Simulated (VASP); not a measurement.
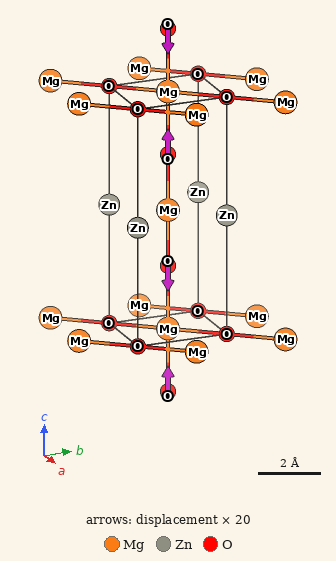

A relaxation of solid Mg2ZnO3 (a generated structure, set up in Cmmm). The starting structure is drawn; purple arrows show the displacements (the part carried along by the change of the cell is left out), 20 times their true length.

A ball-and-stick model of the cell of the calculation, seen slightly off an axis.

The run lets cell and atoms move.

These are results of VASP 6.6.1, Kohn-Sham DFT of a periodic cell, PBE, VASP PAW PBE potentials, recommended, not measurements.

The input:
```
SYSTEM = Mg2ZnO3
  PREC = Normal
  ENCUT = 520
  EDIFF = 1E-4
  ISMEAR = 0
  SIGMA = 0.15
  LREAL = .FALSE.
  LASPH = .TRUE.
  NELM = 60
  ALGO = Fast
  ISIF = 3
  LWAVE = .FALSE.
  LCHARG = .FALSE.
  GGA = PE
  IBRION = 2
  NSW = 24
  EDIFFG = -0.08
```

Run as
```bash
cat potpaw_PBE.64/Mg/POTCAR potpaw_PBE.64/Zn/POTCAR potpaw_PBE.64/O/POTCAR > POTCAR
mpirun -np 1 vasp_std > vasp.out
```

> What did the optimiser do to the structure, and how much energy did it gain?

After 10 geometry steps the energy has fallen by 261 meV per atom. The largest force component goes from 0.71 to 0.064 eV/Å. The pressure goes from 7.27 to 0.03 GPa. The largest moves relative to the cell, 0.044 Å, are those of O atoms. Zn and Mg stay in place. The volume changes by +9.7 %, with a = b 3.356 → 3.560 Å (+6.1 %), c 7.915 → 7.482 Å (−5.5 %), γ 104.6° → 93.5°. Among the contacts that change: Mg–Zn 2.052 → 2.440 Å, Mg–O 2.052 → 2.440 Å, Mg–O 2.100 → 1.941 Å, Mg–Zn 2.655 → 2.592 Å. The space group stays Cmmm (No. 65). It ran on 1 thread of Intel(R) Xeon(R) Platinum 8488C (Sapphire Rapids), with other jobs on the host.

Limits of the set-up: without a dispersion correction the spacing of layers or molecules that only dispersion holds together is unreliable.

The PBE cell relaxation behind this (6 atoms in its input) took 86 s of wall time on one MPI rank of Intel Xeon Platinum 8488C (Sapphire Rapids). The machine was shared with other jobs.
